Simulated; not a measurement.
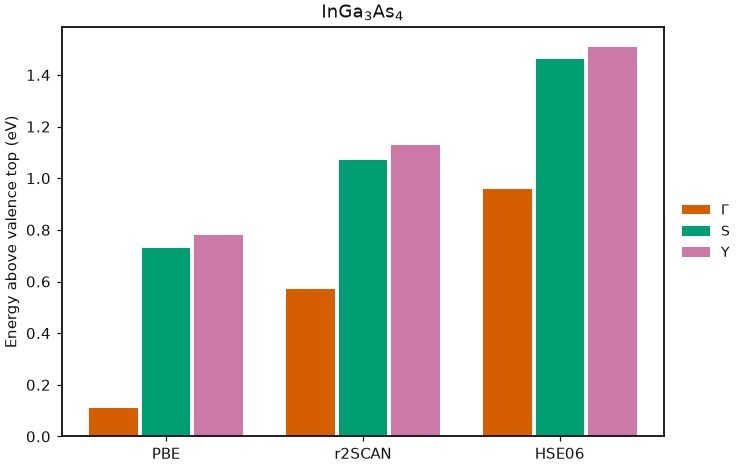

Lowest conduction level at each named k point, counted from the valence-band top at Γ, by several methods on one cell of InGa3As4 (ordered alloy on zincblende lattice), space group Pmm2 (No. 25), 8 atoms in the cell, relaxed with r2SCAN; a = 4.08 Å, b = 8.17 Å, c = 5.78 Å, α = 90.00°, β = 90.00°, γ = 90.00°. All runs are without spin-orbit coupling and carry no moments. In reduced coordinates of the cell that was run, S is (−0.5, 0, −0.5) and Y is (0, 0, −0.5).

Q: Does HSE06 shift these levels rigidly from PBE?

A: The shifts are +0.85 eV at Γ, +0.73 eV at S and +0.73 eV at Y, and at points that aren't plotted +0.67 eV (Z), +0.75 eV (T), +0.58 eV (X), +0.65 eV (U) and +0.81 eV (R): over the named points that both runs hold, a spread of 0.27 eV on a mean of 0.72 eV, so one shift doesn't describe them.

Q: How do the methods rank at Γ?

A: From low to high: PBE 0.11, r2SCAN 0.57, HSE06 0.96 eV.

Q: Do the methods agree on which of these conduction levels is lowest?

A: Yes: all put it at Γ.

| method | program | Γ (eV) | S (eV) | Y (eV) |
| --- | --- | --- | --- | --- |
| PBE | unnamed code | 0.11 | 0.73 | 0.78 |
| r2SCAN | unnamed code | 0.57 | 1.07 | 1.13 |
| HSE06 | unnamed code | 0.96 | 1.46 | 1.51 |

Settings. PBE: built-in PAW set, 6×4×4 k mesh, 420 eV cutoff, Fermi-Dirac smearing of 0.02 eV. r2SCAN: built-in PAW set, 6×4×4 k mesh, 500 eV cutoff, Fermi-Dirac smearing of 0.02 eV. HSE06: built-in PAW set, 4×2×4 k mesh, 420 eV cutoff, Fermi-Dirac smearing of 0.02 eV.

Spin-orbit coupling is left out, which matters for In and As. The cell was built by a generator and needn't be a form met in nature. LDA, GGA and most meta-GGA functionals understate gaps. r2SCAN and HSE06: the PAW data sets were made with another functional. HSE06: the k mesh is thin for exact exchange. In reduced coordinates of the cell that was run, Z is (0, −0.5, 0), T is (0, −0.5, −0.5), X is (−0.5, 0, 0), U is (−0.5, −0.5, 0) and R is (−0.5, −0.5, −0.5).

Wall time of the runs with 8 atoms in the input: r2SCAN single point, 27 s; PBE band structure, 33 s; HSE06 single point, 3.7 min. They ran on 4 threads of Arm Neoverse V2. Launch command: `dft run input.yaml --threads 4 --pin off --max-ram 6451MiB --backend cpu --events-out ev --progress --plain --runs-dir out`. This isn't a like-for-like benchmark. The hosts were shared, so the times are rough. The program was a development build.
